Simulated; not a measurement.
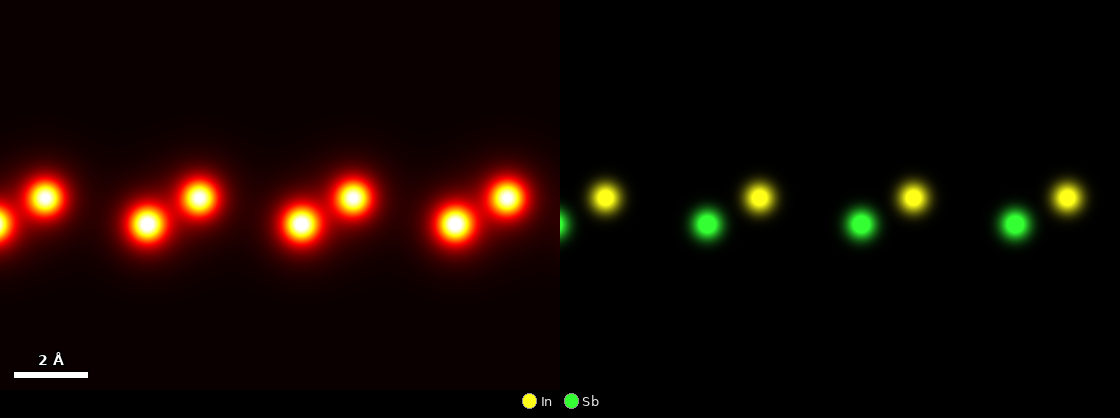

Cross-section of a sheet of composition InSb, seen along a direction in its plane, the normal pointing up. Simulated as the projected potential of neutral atoms (B = 0.8 Å²) blurred by a 0.57 Å probe, the thin-sample limit of integrated differential phase contrast. Model: the end point of a relaxation in a fixed cell with the program, DFT PBE+D3(BJ), scalar-relativistic, plane waves, PAW; the starting structure was generated, so it need not be a known form of this composition. The right panel is a simulated map of the elements in the same area (atoms counted along the beam, one colour per element).

How many atomic planes does the slab have, and what do they hold from top to bottom?

2 planes (atoms within 0.35 Å in height count as one plane):

```
plane  content  depth below the top plane (Å)
    1       In                            0.0
    2       Sb                            0.7
```

How thick is it, and how does it end on either side?

The outermost planes are 0.7 Å apart. The upper face ends in In and the lower in Sb, so the sequence of planes is different from the two sides.

The PBE+D3(BJ) relaxation behind this (2 atoms in its input) needed 2 min of wall time on one thread (processor not recorded). Command: `dft run input.yaml --threads 1 --pin off --max-ram 3072MiB --backend cpu --events-out ev --progress --plain --runs-dir out`. The program was a development build.
